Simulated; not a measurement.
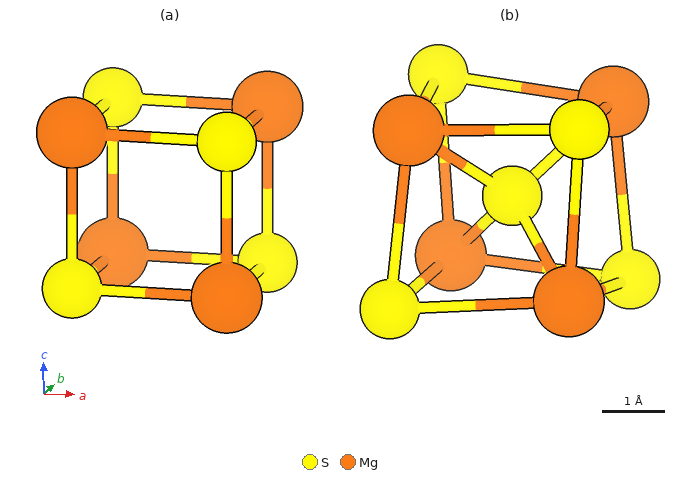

Left: perfect MgS. Right: the same region with one point defect, after relaxing the atoms in a supercell of 64 sites. The picture is a ball-and-stick view of the atoms within 3.3 Å of one point, seen slightly off an axis.

These are results of DFT, PBEsol, PAW, plane waves, not measurements. Settings: plane-wave cutoff 420 eV; k-point mesh 1 × 1 × 1; mesh shifted by (0.25, 0.25, 0.25); no spin polarisation. Fermi-Dirac smearing of 0.01 eV. A uniform background neutralises the charged cell. The axes drawn are those of the host's conventional cell.

Which defect is it?

An extra sulfur atom is put between the host's atoms (an interstitial).

The charge state of the cell is −2.

How does the lattice respond?

The S atom starts at a place that has, in the undisturbed host, about 4 Mg at 2.24 Å, 4 S at 2.24 to 2.25 Å around it and ends with 4 Mg at 2.32 to 2.34 Å, 3 S at 2.76 Å. Of the host's atoms, a sulfur atom moves furthest from its site, by 0.53 Å. The S atom itself moves about 0.06 Å from where it was put, the exact value depending on how a shift of the host is counted.

Limits of the set-up: the cell is charged, on a uniform background, and energies carry no finite-size correction.

The PBEsol relaxation behind this (65 atoms in its input) took 6.3 s (wall time) on one NVIDIA GB200 GPU, with 8 threads of Arm Neoverse V2. Command: `dft run in.yaml --threads 8 --pin off --max-ram 118750MiB --runs-dir r --events-out ev --progress --plain --backend cuda --devices 0, --max-vram 170GiB`. The machine was shared, so the time is rough. The program was a development build.
